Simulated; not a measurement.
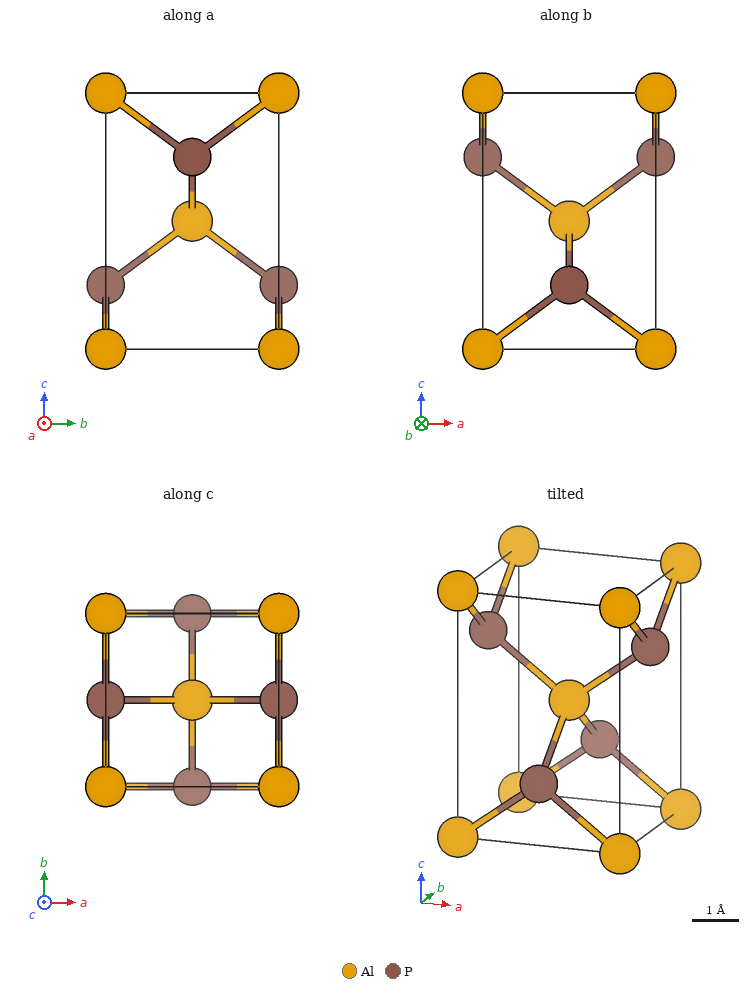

Drawn in the ball-and-stick manner and seen along the a axis, along the b axis, along the c axis and slightly off an axis. The conventional unit cell is drawn as a box.

Lattice parameters: a = 3.786 Å, b = 3.786 Å, c = 5.599 Å, α = 90.00°, β = 90.00°, γ = 90.00°. Put a along x and b in the xy plane.

> Give the structure in the form of a POSCAR file.

```
Al P
1.0
     3.786    0.000    0.000
     0.000    3.786    0.000
     0.000    0.000    5.599
Al P
2 2
Direct
  0.0000 0.0000 0.0000
  0.5000 0.5000 0.5000
  0.5000 0.0000 0.2500
  0.0000 0.5000 0.7500
```

The model was built from a structure type filled with these elements by a generator (whether the compound takes this form wasn't checked). The cell was then strained or its atoms displaced on purpose. A calculation with the program used it as input.

Cost: the HSE06 single point behind this (2 atoms in its input) took 18 s of wall time on 4 threads (processor not recorded). The program was a development build.
